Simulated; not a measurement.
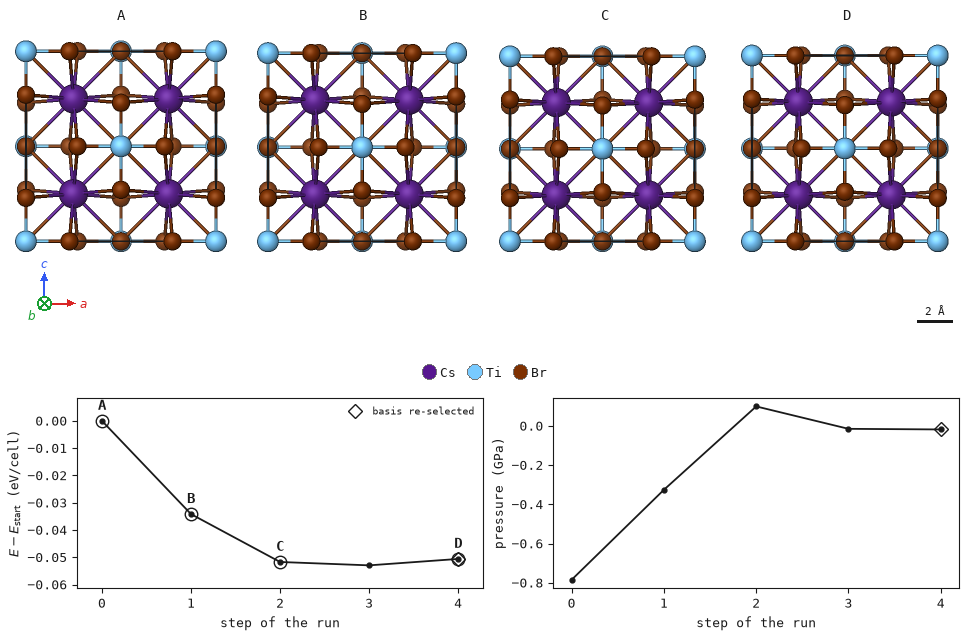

Frames of a relaxation of solid Cs2TiBr6 (a generated structure, set up in Fm-3m), marked on the history of the run. The picture is a ball-and-stick view of the conventional cell (4 times the calculation's cell), seen along the b axis. Lengths and directions refer to the drawn axes.

These are results of DFT, r2SCAN, plane waves, PAW, not measurements.

Input file:
```yaml
crystal:
  lattice:
    - [0.0, 5.5386062406, 5.5386062406]
    - [5.5386062406, 0.0, 5.5386062406]
    - [5.5386062406, 5.5386062406, 0.0]
  atoms:
    - { symbol: Cs, position: [0.25, 0.25, 0.25] }
    - { symbol: Cs, position: [0.75, 0.75, 0.75] }
    - { symbol: Ti, position: [0.0, 0.0, 0.0] }
    - { symbol: Br, position: [0.228913343, 0.771086657, 0.771086657] }
    - { symbol: Br, position: [0.228913343, 0.771086657, 0.228913343] }
    - { symbol: Br, position: [0.771086657, 0.228913343, 0.771086657] }
    - { symbol: Br, position: [0.771086657, 0.228913343, 0.228913343] }
    - { symbol: Br, position: [0.771086657, 0.771086657, 0.228913343] }
    - { symbol: Br, position: [0.228913343, 0.228913343, 0.771086657] }
kpoints:
  mp_grid: { grid: [4, 4, 4] }
hamiltonian:
  xc: r2scan
scf:
  occupations: { method: fermi_dirac, width: 0.02 }
relax:
  f_tol: 0.005
  cell: {}
```

Launched with:
```bash
dft run input.yaml --threads 4 --pin off --max-ram 7372MiB --backend cpu --events-out ev --progress --plain --runs-dir out
```

> What happens along the run?

After 3 accepted moves (4 points after the start) the energy has fallen by 50.6 meV per cell of the calculation. The largest force component goes from 0.07 to 0.00075 eV/Å. The pressure goes from −0.78 to −0.02 GPa. At 1 point the geometry stayed and the basis and grid were re-selected for the new cell (energy shift of 2.4 meV per cell of the calculation at most each time). The largest moves relative to the cell, 0.045 Å, are those of Br4, Br5, Br6, Br7, Br8 and Br9. Br8 goes along −c. Cs and Ti stay in place. The volume changes by −6.6 %, with a = b = c 11.077 → 10.830 Å (−2.2 %). Near-neighbour distances that change, for instance: Cs1–Br4 3.923 → 3.833 Å, Ti3–Br4 2.536 → 2.524 Å. The space group stays Fm-3m (No. 225). The run took 26 s on 4 threads of Arm Neoverse V1 (shared host), peak memory 1.7 GiB. Energy changes below include the shifts from bases selected anew. From step 0 to 1: volume −2.9 %, energy −34.2 meV per cell of the calculation. From step 1 to 2: Br atoms move most (0.04 Å), volume −5.1 %, energy −17.5 meV per cell of the calculation. From step 2 to 4: volume +1.3 %, energy +1.1 meV per cell of the calculation.
